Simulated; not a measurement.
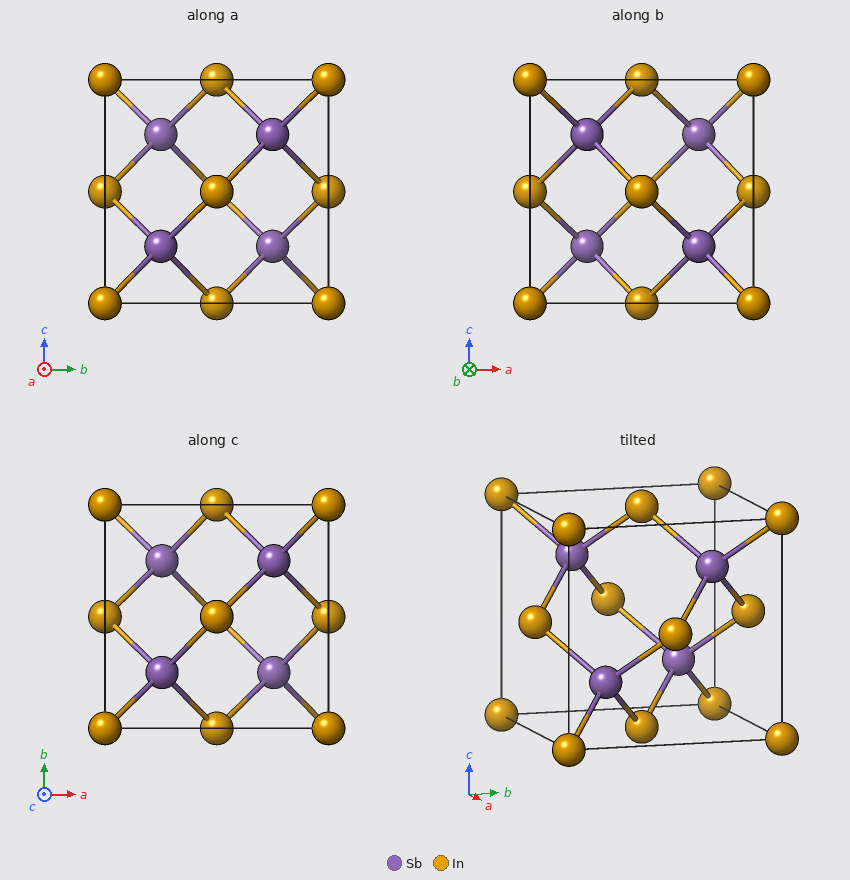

Ball-and-stick drawing of the structure, looking along the a axis, along the b axis, along the c axis and slightly off an axis. Thin lines show the drawn cell (a repeat of the simulation cell), with boundary atoms drawn in all their periodic places.

Lattice parameters: a = 6.638 Å, b = 6.638 Å, c = 6.638 Å, α = 90.00°, β = 90.00°, γ = 90.00°. Put a along x and b in the xy plane.

Question: From the views, write a POSCAR file, with free fractional coordinates to two decimals.

Answer:
```
Sb In
1.0
     6.638    0.000    0.000
     0.000    6.638    0.000
     0.000    0.000    6.638
Sb In
4 4
Direct
  0.26 0.75 0.26
  0.76 0.75 0.76
  0.76 0.25 0.26
  0.26 0.25 0.76
  0.50 0.50 0.00
  0.00 0.50 0.50
  0.00 0.00 0.00
  0.50 0.00 0.50
```

It goes back to a structure type filled with these elements by a generator (whether the compound takes this form wasn't checked). The cell was then strained or its atoms displaced on purpose. The program was used for an electronic-structure calculation on it.

The run behind this (2 atoms in its input) took 2.2 min (wall time) on one thread (processor not recorded). The command was `dft run input.yaml --threads 1 --pin off --max-ram 2048MiB --backend cpu --events-out ev --progress --plain --runs-dir out`. The program was a development build.
